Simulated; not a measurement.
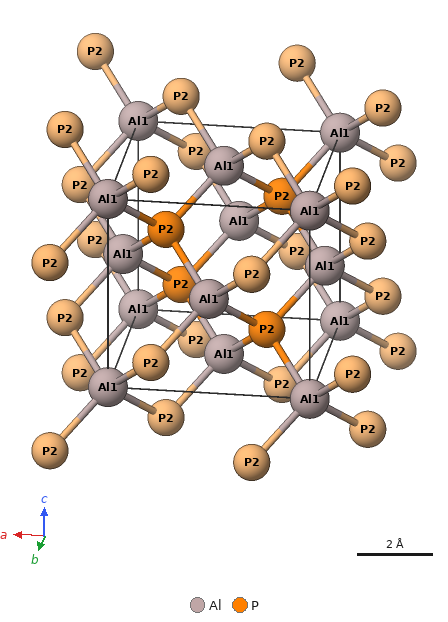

Fig. 1: The input geometry of the first run (ball-and-stick view of the cell 4 times as large as that of the calculation, set on its symmetry axes, seen at an oblique angle; neighbours outside the cell are drawn fainter; atoms are numbered from 1 in the order of the input). An atom can appear more than once, as a periodic image.

## Two runs on AlP

System: AlP (F-43m, 2 atoms in the cell).
Method of the first run: DFT, PBEsol, all-electron PAW with datasets made for the crystal, scalar-relativistic, no spin polarisation.

Text and figures count atoms from 1; the logs count them from 0 in places.

### Input file, the first run
```yaml
crystal:
  lattice:
    - [0.0, 2.7349947702, 2.7349947702]
    - [2.7349947702, 0.0, 2.7349947702]
    - [2.7349947702, 2.7349947702, 0.0]
  atoms:
    - { symbol: Al, position: [0.0, 0.0, 0.0] }
    - { symbol: P, position: [0.25, 0.25, 0.25] }
kpoints:
  mp_grid: { grid: [14, 14, 14] }
scf:
  occupations: { method: fermi_dirac, width: 0.1 }
hamiltonian:
  xc: pbesol
  pseudopotentials: { kind: all_electron, datasets: crystal }
output:
  forces: true
  stress: true
  eigenvalues: true
```

Command:
```bash
dft run input.yaml --threads 1 --pin off --max-ram 2048MiB --backend cpu --events-out ev --progress --plain --runs-dir out
```

Hardware: 1 thread of Arm Neoverse V1, 112 GiB of memory available, shared host.

### Output, shortened to warnings, some set-up lines, iterations and results (the first run)
```
Basis set: ecut = 180 eV, 229 PW (Γ), exchange–correlation on 48×48×48 points (8 copies of the dense FFT grid, shifted against one another)
Symmetry: 24 space group operations
k-points: 104 of 2744 (time reversal used)
Initial density: superposition of atomic densities (neutral atoms: chi_scale 0, normalization atom)
[...]
SCF iter   1: F=—  HF=-15889.357306 eV  |F-HF|=—  |Δ(HF+E_count)|=         —  Δρ=4.62e-2  dr2=1.20e0  ethr=1.48e-2  ⟨swp⟩=3.0  Hψ=5117  notcnv=0
SCF iter   2: F=—  HF=-15889.070405 eV  |F-HF|=—  |Δ(HF+E_count)|=   2.87e-1  Δρ=1.78e-2  dr2=8.73e-2  ethr=1.04e-3  ⟨swp⟩=2.2  Hψ=3422  notcnv=0  defer=2
SCF iter   3: F=—  HF=-15889.074356 eV  |F-HF|=—  |Δ(HF+E_count)|=   3.95e-3  Δρ=5.32e-3  dr2=9.25e-3  ethr=1.04e-3  ⟨swp⟩=2.0  Hψ=1329  notcnv=0  defer=1
SCF iter   4: F=—  HF=-15889.076645 eV  |F-HF|=—  |Δ(HF+E_count)|=   2.29e-3  Δρ=5.89e-4  dr2=1.58e-4  ethr=1.16e-4  ⟨swp⟩=2.0  Hψ=1870  notcnv=0
SCF iter   5: F=—  HF=-15889.077990 eV  |F-HF|=—  |Δ(HF+E_count)|=   1.34e-3  Δρ=2.25e-4  dr2=1.36e-5  ethr=1.97e-6  ⟨swp⟩=3.0  Hψ=2193  notcnv=0
SCF iter   6: F=—  HF=-15889.078009 eV  |F-HF|=—  |Δ(HF+E_count)|=   1.93e-5  Δρ=5.89e-5  dr2=3.07e-7  ethr=1.70e-7  ⟨swp⟩=2.1  Hψ=1272  notcnv=0
SCF iter   7: F=-15889.078011 eV  HF=-15889.078011 eV  |F-HF|=7.95e-9  |Δ(HF+E_count)|=   2.14e-6  Δρ=1.29e-5  dr2=3.82e-8  ethr=3.84e-9  ⟨swp⟩=3.0  Hψ=1662  notcnv=0
SCF 1 converged in 7 iterations: F = -15889.077989 eV  dr2 = 3.82e-8
  Residual-converged pass: ⟨swp⟩=3.5  Hψ=1676  notcnv=0  max |occ|·‖R‖ = 5.2e-6 eV (tolerance 5.3e-6 eV)  dr2=4.02e-8  dr2_onsite=1.58e-8  max |Δocc| = 7.7e-9
SCF converged after 7 iterations
Free energy (F): -15889.077989 eV
Harris-Foulkes:  -15889.077989 eV  (|F-HF|=7.95e-9)
Internal energy: -15889.077970 eV  (E = F + TS)
E sigma→0 (E₀):  -15889.077979 eV
Entropy (-TS):   -0.000019 eV (-0.009 meV/atom)
Past the cutoff: the bands carry plane waves up to 1.75 times it, of which those up to 1.5 times it add -0.000341 eV an atom, each by itself; the spheres take 0.000205 eV an atom off the energy for waves past 1.75 times it
By the cutoff:   a pressure is off by up to 0.007 GPa (1.2 times the spheres' own share and the shells' term, over an atom's volume, and 0.004 GPa: a bound that held against runs at twice the plane waves)
Past the cutoffs: a stress includes 0.0009 GPa for waves and charges beyond them, in addition to the slope of what the spheres take
In the spheres:  the bands' charges fall short by 3.4e-7 e at most (sound up to 1e-3), those of shells solved beside the bands by 8.8e-8 e (sound up to 5e-4)
Fermi energy:    6.981621 eV
--- Per-component energies (eV) ---
  E_band       = 13.795520
  E_kinetic    = 90.381862
  E_local      = -1225.463656  (includes V_loc(G=0)·N_el)
  E_nonlocal   = 11.576521
  E_hartree    = 563.065558
  E_xc         = -78.058992
  E_vxc        = -100.206383  (∫ρ·V_xc dr)
  E_paw        = -17216.771873  (= ΣΔE_a)
  E_vpaw       = -2852.006730  (= ΣTr[D̂ρ^β])
  E_ewald      = -997.187649
  E_smearing   = -0.000019  (= −TS)
  E_closure    = 2963.380259  (closes the sum)
  Σ components = -15889.077989   (vs F -15889.077989, Δ=-1.82e-12)
  The terms above E_closure are by the made datasets' own strengths, without shells solved beside the bands.
--- Forces (eV/Å), atoms counted from 1 ---
  atom   1  Al     0.00000000    -0.00000000     0.00000000
  atom   2  P     -0.00000000     0.00000000     0.00000000
  max |Σ_I F_I| component: 1.39e-16 eV/Å
--- Stress (GPa, compression-positive) ---
       -0.037092       0.000000      -0.000000
        0.000000      -0.037092       0.000000
        0.000000       0.000000      -0.037092
  P = ⅓ Tr σ = -0.0371 GPa (-0.371 kbar)
  It holds what live shells' own plane waves past their cutoff add
```

The input of the second run differs as follows (lines with − go, lines with + come):
```diff
-    - [0.0, 2.7349947702, 2.7349947702]
-    - [2.7349947702, 0.0, 2.7349947702]
-    - [2.7349947702, 2.7349947702, 0.0]
+    - [0.0, 2.451323709, 2.451323709]
+    - [2.451323709, 0.0, 2.451323709]
+    - [2.451323709, 2.451323709, 0.0]
-  pseudopotentials: { kind: all_electron, datasets: crystal }
+  pseudopotentials: { kind: paw, partial_waves: polarizable }
```

Predict how the results change.

The total energies belong to different models, so their difference says nothing on which is more stable or more accurate. The pressure goes from −0.04 to 54.93 GPa. The volume per atom goes from 20.46 to 14.73 Å³. The SCF takes 6 iterations against 7. The plane waves at Γ go from 229 to 561. On the same kind of shared host the second run took about 0.41 times as long.

### Output, shortened to warnings, some set-up lines, iterations and results (the second run)
```
Basis set: ecut = 420 eV, 561 PW (Γ), exchange–correlation on 48×48×48 points (8 copies of the dense FFT grid, shifted against one another)
Symmetry: 24 space group operations
k-points: 104 of 2744 (time reversal used)
Initial density: superposition of atomic densities (neutral atoms: chi_scale 0, normalization atom), corrected by the library's trained network
[...]
SCF iter   1: F=—  HF=-1264.236762 eV  |F-HF|=—  |Δ(HF+E_count)|=         —  Δρ=3.26e-3  dr2=3.75e-3  ethr=1.77e-3  ⟨swp⟩=6.3  Hψ=7792  notcnv=0
SCF iter   2: F=—  HF=-1264.235941 eV  |F-HF|=—  |Δ(HF+E_count)|=   8.21e-4  Δρ=1.16e-3  dr2=3.00e-4  ethr=4.69e-5  ⟨swp⟩=2.0  Hψ=1997  notcnv=0
SCF iter   3: F=—  HF=-1264.235945 eV  |F-HF|=—  |Δ(HF+E_count)|=   3.61e-6  Δρ=2.98e-4  dr2=1.21e-5  ethr=3.74e-6  ⟨swp⟩=2.0  Hψ=1183  notcnv=0
SCF iter   4: F=—  HF=-1264.235936 eV  |F-HF|=—  |Δ(HF+E_count)|=   8.75e-6  Δρ=2.42e-5  dr2=1.21e-7  ethr=1.51e-7  ⟨swp⟩=2.1  Hψ=1254  notcnv=0
SCF iter   5: F=-1264.235936 eV  HF=-1264.235936 eV  |F-HF|=3.17e-8  |Δ(HF+E_count)|=   3.24e-9  Δρ=1.23e-5  dr2=4.74e-8  ethr=1.51e-9  ⟨swp⟩=2.0  Hψ=1251  notcnv=0
SCF iter   6: F=-1264.235936 eV  HF=-1264.235936 eV  |F-HF|=1.03e-9  |Δ(HF+E_count)|=   1.94e-8  Δρ=2.23e-6  dr2=1.57e-9  ethr=5.93e-10  ⟨swp⟩=3.9  Hψ=5025  notcnv=0
SCF 1 converged in 6 iterations: F = -1264.235936 eV  dr2 = 1.57e-9
SCF converged after 6 iterations
Free energy (F): -1264.235936 eV
Harris-Foulkes:  -1264.235936 eV  (|F-HF|=1.03e-9)
Internal energy: -1264.235468 eV  (E = F + TS)
E sigma→0 (E₀):  -1264.235702 eV
Entropy (-TS):   -0.000468 eV (-0.234 meV/atom)
Fermi energy:    9.028168 eV
--- Per-component energies (eV) ---
  E_band       = 26.043613
  E_kinetic    = 106.071599
  E_local      = -58.196146  (includes V_loc(G=0)·N_el)
  E_nonlocal   = 49.329915
  E_hartree    = 18.909331
  E_xc         = -105.465725
  E_vxc        = -96.180762  (∫ρ·V_xc dr)
  E_paw        = -1010.692349  (= ΣΔE_a)
  E_vpaw       = -12.799602  (= ΣTr[D̂ρ^β])
  E_aug_tail   = -0.000000  (compensation charges beyond the density's cutoff)
  E_ewald      = -264.257328
  E_core_change = 0.065235  (= ΣΔE_core)
  E_smearing   = -0.000468  (= −TS)
  E_closure    = -0.000000  (closes the sum)
  Σ components = -1264.235936   (vs F -1264.235936, Δ=0.00e0)
--- Forces (eV/Å), atoms counted from 1 ---
  atom   1  Al     0.00000000    -0.00000000    -0.00000000
  atom   2  P     -0.00000000    -0.00000000    -0.00000000
  max |Σ_I F_I| component: 2.36e-16 eV/Å
--- Stress (GPa, compression-positive) ---
       54.927691      -0.000000      -0.000000
        0.000000      54.927691       0.000000
       -0.000000       0.000000      54.927691
  P = ⅓ Tr σ = 54.9277 GPa (549.277 kbar)
```

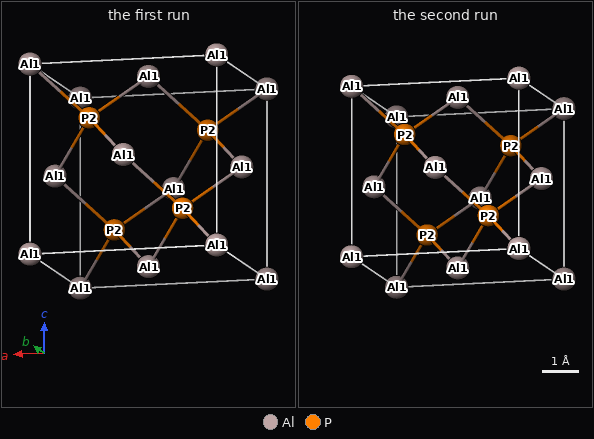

Fig. 2: The two input geometries at one scale (ball-and-stick view of the cell 4 times as large as that of the calculation, set on its symmetry axes, seen at an oblique angle). No atom moves by more than 0.005 Å relative to the cell. Cell: a = b = c 5.470 → 4.903 Å (−10.4 %). Volume −28.0 %. Among the contacts that change: Al1–P2 2.369 → 2.123 Å.

### The two runs side by side

| quantity | the first run | the second run |
| --- | --- | --- |
| outcome | converged | converged |
| free energy per atom (eV) | −7944.5390 | −632.1180 |
| pressure (GPa) | −0.04 | 54.93 |
| volume per atom (Å³) | 20.46 | 14.73 |
| largest force (eV/Å) | 0.000 | 0.000 |
| SCF iterations | 7 | 6 |
| irreducible k-points | 104 | 104 |
| plane waves at Γ | 229 | 561 |
| wall time (shared host) | 7.8 s | 3.2 s |

For the second run: The cell is under a pressure of 55 GPa at this level, so it is not at its volume of zero pressure.
